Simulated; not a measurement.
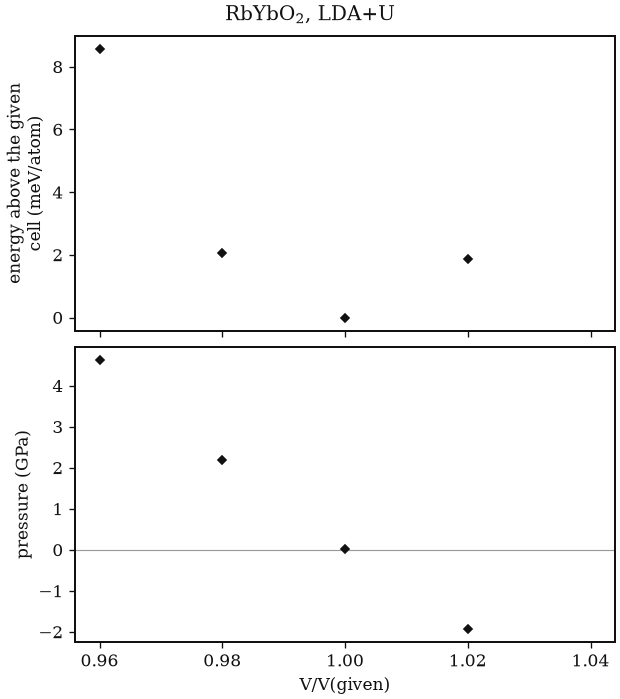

Plotted: energy above the given cell and pressure against V/V(given) for RbYbO₂, space group R-3m (No. 166) (cell built by us, not taken from a database).

Cell as given: a = 6.609 Å, b = 6.609 Å, c = 6.609 Å, α = 29.48°, β = 29.48°, γ = 29.48°; 4 atoms.

How it was computed, with an electronic-structure code: plane-wave density functional theory, PAW datasets, Gaussian smearing 0.05 eV: equation of state, the given zero-pressure cell scaled in volume with shape and atoms relaxed (as far as symmetry leaves them free). Level: LDA+U, collinear spin. Hubbard U_eff: Yb 6 eV. The state reached is ferromagnetic.

exact exchange fraction 0; fraction rule fixed; exchange screening 0 1/Å; wave cutoff 420 eV; k mesh 8×8×8.

V(given) is 15.48 Å³/atom.

The point at V/V(given) 1.04 is left out of the plot. What does the calculation give there?

```csv
V/V(given),energy above the given cell (meV/atom),pressure (GPa)
1.04,7.24,-3.64
```

Limits of the calculation: no spin-orbit coupling, which matters for these elements; state of the open shells carried from another run.

Cost: 5 of the runs behind this (LDA+U fixed-volume relaxation; inputs of 4 atoms) needed 27 to 32 s of wall time each (median 29 s), on 4 threads of Arm Neoverse V1. Launch command: `dft run input.yaml --threads 4 --pin off --max-ram 6144MiB --backend cpu --events-out ev --progress --plain --runs-dir out`. The hosts were shared, and the program was a development build.
